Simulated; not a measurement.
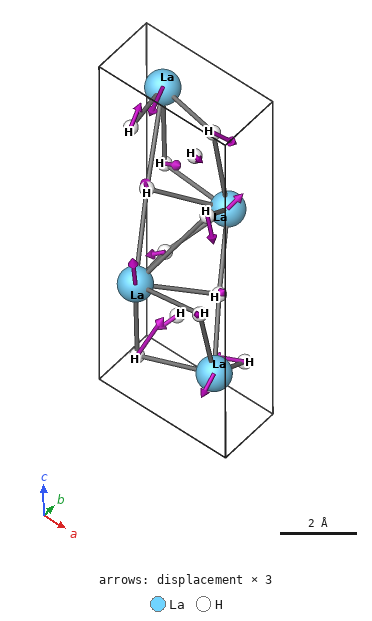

This is a relaxation of solid LaH3 (built on the BiI3-148 type type). The starting structure is drawn; purple arrows show the displacements (the part carried along by the change of the cell is left out), 3 times their true length.

A ball-and-stick model of the cell of the calculation, reduced to other axes, seen slightly off an axis. Lengths and directions refer to the drawn axes.

Case: shaken.

Theory: DFT, PBEsol, plane waves, PAW.

Input file:
```yaml
crystal:
  lattice:
    - [2.5045497499, 1.3628193056, 4.0652973853]
    - [-2.4254342122, 1.3555578154, 4.0194178403]
    - [0.0665382676, -5.7648862555, 8.2007241051]
  atoms:
    - { symbol: La, position: [0.7544105167, 0.7499168797, 0.3977601287] }
    - { symbol: La, position: [0.3036845039, 0.2561667312, 0.0830029908] }
    - { symbol: H, position: [0.7205659494, 0.3170130647, 0.3885282047] }
    - { symbol: H, position: [0.2962362815, 0.7043325802, 0.3725145412] }
    - { symbol: H, position: [0.3070706459, 0.2785279981, 0.343821774] }
    - { symbol: H, position: [0.7744964875, 0.2682776112, 0.1198126836] }
    - { symbol: H, position: [0.3351527189, 0.7416689412, 0.1130558461] }
    - { symbol: H, position: [0.7524616635, 0.7250872501, 0.1533374599] }
    - { symbol: La, position: [0.7551062093, 0.7922562984, 0.8460960216] }
    - { symbol: La, position: [0.187619644, 0.265255356, 0.6590082187] }
    - { symbol: H, position: [0.713365531, 0.2560281165, 0.9316838337] }
    - { symbol: H, position: [0.2505735657, 0.7658111452, 0.8516164494] }
    - { symbol: H, position: [0.1939229685, 0.2578148583, 0.8727354814] }
    - { symbol: H, position: [0.7464787425, 0.266692658, 0.6345248578] }
    - { symbol: H, position: [0.2583791938, 0.7503132417, 0.6199832429] }
    - { symbol: H, position: [0.7537885792, 0.7420602214, 0.6105223841] }
kpoints:
  mp_grid: { grid: [4, 4, 4] }
hamiltonian:
  xc: pbesol
scf:
  occupations: { method: fermi_dirac, width: 0.05 }
relax:
  f_tol: 0.01
  cell: {}
  max_steps: 120
```

Question: Describe the change and its energy.

Answer: Over 5 accepted moves (6 points after the start) the energy falls by 212 meV per atom. The largest force component goes from 5.4 to 0.00051 eV/Å. Pressure: 3.79 GPa at the start and −0.01 GPa at the end. At 1 point the geometry stayed and the basis and grid were re-selected for the new cell (energy shift of less than 0.05 meV per atom at most each time). The largest move relative to the cell is that of H11, 0.48 Å roughly along [1 0 1]. By element the largest moves are H 0.48 Å, La 0.36 Å. The volume changes by −0.5 %, with a 4.886 → 4.927 Å (+0.8 %), b 4.930 → 4.927 Å (−0.1 %), c 8.484 → 8.523 Å (+0.5 %), α 90.2° → 90.0°, β 105.4° → 106.8°, γ 119.2° → 120.0°. Among the contacts that change: La2–H11 1.805 → 2.461 Å, La2–H3 2.964 → 2.461 Å, La1–La2 3.942 → 3.482 Å, H8–La9 2.920 → 2.462 Å. Among the angles between lasting bonds that change: La9–H11–La9 148.1° → 180.0°, La2–H8–La2 153.9° → 180.0°, La2–H11–La10 158.6° → 180.0°. The space group (tolerance 0.01 Å) goes from P1 (No. 1) to Pm-3m (No. 221).

The PBEsol relaxation behind this (16 atoms in its input) took 72 s (wall time) on one NVIDIA H100 GPU, with 2 threads of AMD EPYC 7R13 (Zen 3). The host was shared with other jobs. The program was a development build.
